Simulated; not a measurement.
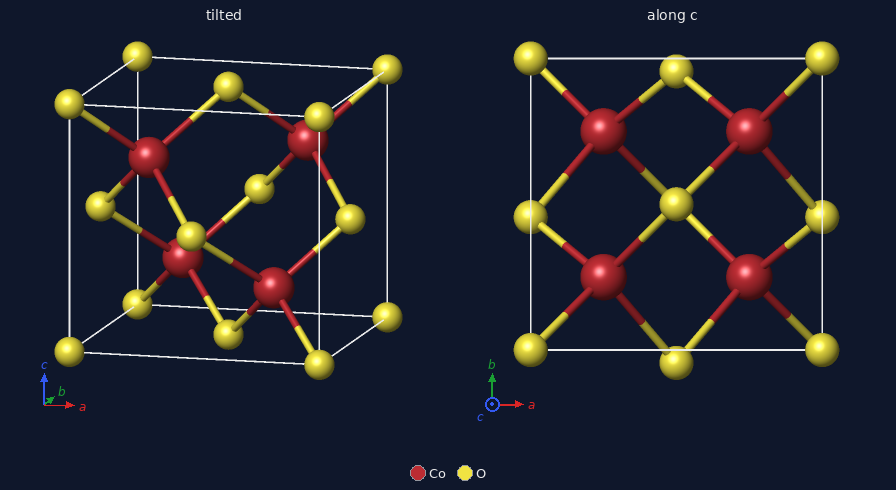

Crystal structure, ball-and-stick style, seen slightly off an axis and along the c axis. The conventional unit cell is drawn as a box. Cell: a = 4.53 Å, b = 4.53 Å, c = 4.42 Å, α = 90.00°, β = 90.00°, γ = 90.00°.

The cell started as a structure type filled with these elements by a generator (whether the compound takes this form wasn't checked). The cell was then strained or its atoms displaced on purpose. It was run through an electronic-structure code as a DFT input.

Question: State composition, symmetry and coordination.

Answer: The formula is CoO. Space group C2 (No. 5), lattice base-centred monoclinic. Counting shared atoms by their share gives 4 Co, 4 O, or 8 atoms. Co is linked to four O in a distorted tetrahedral arrangement at about 1.8 to 2.1 Å. Each O atom is coordinated by four Co in a distorted tetrahedral arrangement at about 1.8 to 2.1 Å. The bonds build a three-dimensional framework.

Level of theory and settings: unnamed code, DFT PBE, scalar-relativistic, plane waves, PAW, a 420 eV plane-wave basis, k-points about 0.33 Å⁻¹ apart, Gaussian smearing of 0.05 eV, collinear spins.

Question: Which atoms carry magnetic moments in this run, and how do they order?

Answer: The state reached is antiferromagnetic. Sizes: Co 2.0 μB; net moment 0.0 μB in the run's cell of 4 atoms.

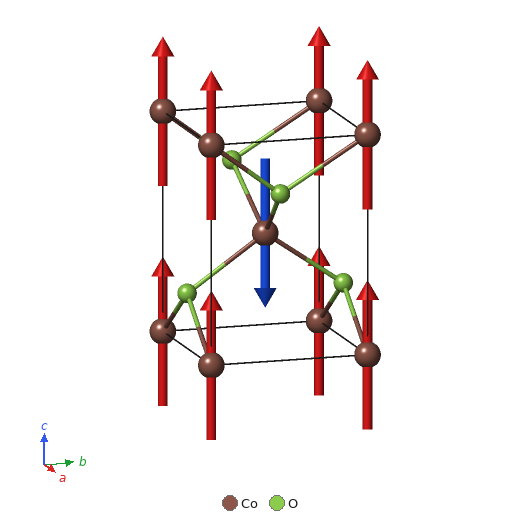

Site moments above 0.25 μB as arrows, small induced ones on non-metal atoms left out (red along the largest or up, blue against, purple across). The run's cell of 4 atoms is drawn in a reduced setting, so axes and origin can differ from the first picture.

Question: What does the calculation say: metal or gapped?

Answer: No gap: in this calculation bands cross the Fermi level.

Question: Can this geometry be taken as optimised?

Answer: No. The largest force is 1.73 eV/Å, on O. The pressure is 1.7 GPa, so the cell would expand. The stress isn't hydrostatic: its largest component is 4.5 GPa in size.

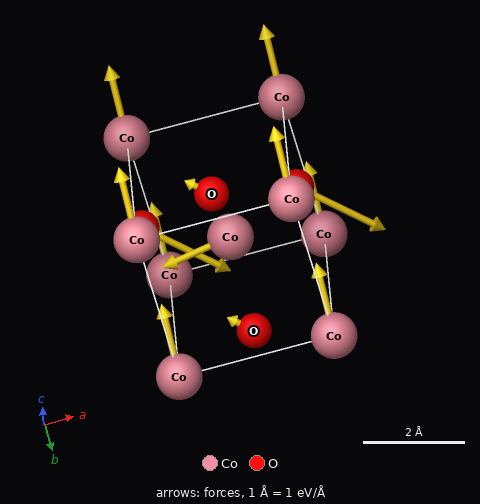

The forces as arrows. The run's cell of 4 atoms is drawn in a reduced setting, so axes and origin can differ from the first picture.

Time and hardware: the PBE single point behind this (4 atoms in its input) took 64 s (wall time) on 2 threads of Arm Neoverse V2, with a peak memory of 1.2 GiB. The command was `dft run input.yaml --threads 2 --pin off --max-ram 2662MiB --backend cpu --events-out ev --progress --plain --runs-dir out`. The host was shared with other jobs. The program was a development build.
